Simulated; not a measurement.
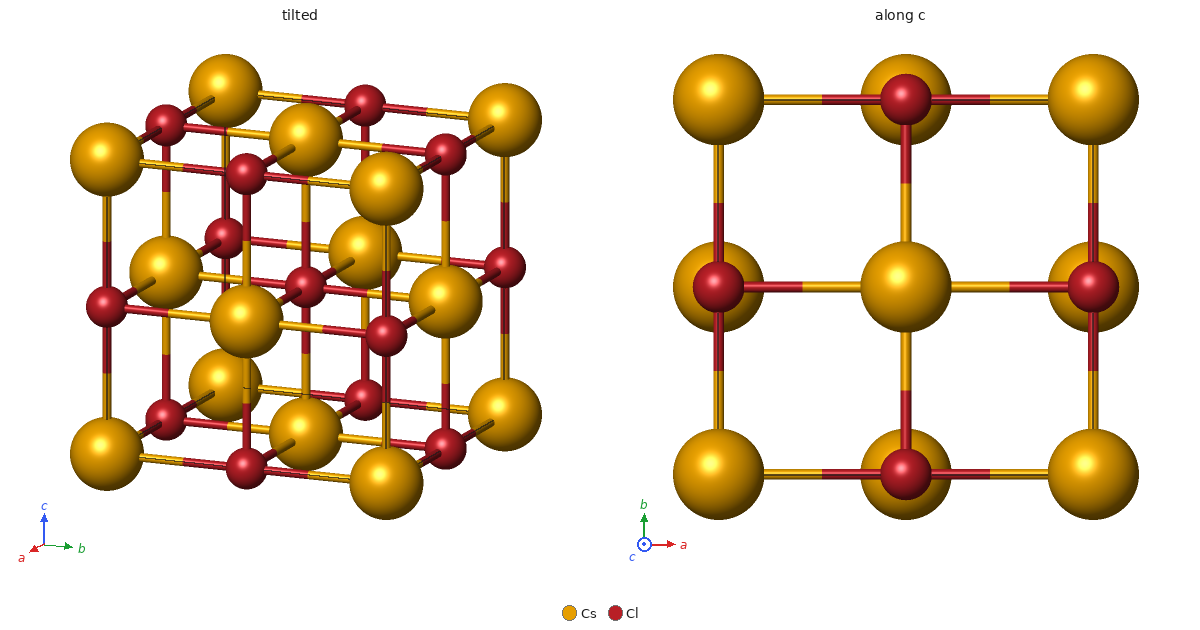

Structure drawing (ball-and-stick), viewed slightly off an axis and along the c axis. Thin lines show the conventional unit cell, with boundary atoms drawn in all their periodic places.

CsCl, rock salt (NaCl type), space group Fm-3m (No. 225), a = 7.005 Å, b = 7.005 Å, c = 7.005 Å, α = 90.00°, β = 90.00°, γ = 90.00°. The model was built from a structure type filled with these elements by a generator (whether the compound takes this form wasn't checked). Earlier steps of the study may have refined or changed the cell and positions. It went into a calculation with the program.

This one geometry was computed with an electronic-structure code (DFT, plane waves, PAW) at three levels of theory: HSE06, PBEsol and r2SCAN. It was relaxed beforehand with r2SCAN.

> How does the band gap change with the level of theory?

PBEsol: a gap of 4.79 eV, indirect; r2SCAN: a gap of 5.49 eV, indirect; HSE06: a gap of 6.17 eV, indirect.

> Collect the results in a table.

| level | cutoff (eV) | k-mesh of the run's cell | gap (eV) | pressure (GPa) |
| --- | --- | --- | --- | --- |
| HSE06 | 420 | 4×4×4 | 6.17 | 0.2 |
| PBEsol | 420 | 4×4×4 | 4.79 | -0.6 |
| r2SCAN | 500 | 4×4×4 | 5.49 | 0.0 |

Gaps are taken on the k-mesh, the band path or extra points of each run.

Wall-clock times with 2 atoms in the input: PBEsol single point, 2.8 s; r2SCAN single point, 6.3 s; HSE06 single point, 29 s. They ran on 4 threads (processor not recorded). Launch command: `dft run input.yaml --threads 4 --pin off --max-ram 3686MiB --backend cpu --events-out ev --progress --plain --runs-dir out`. Each time covers all that its run computed. The program was a development build.
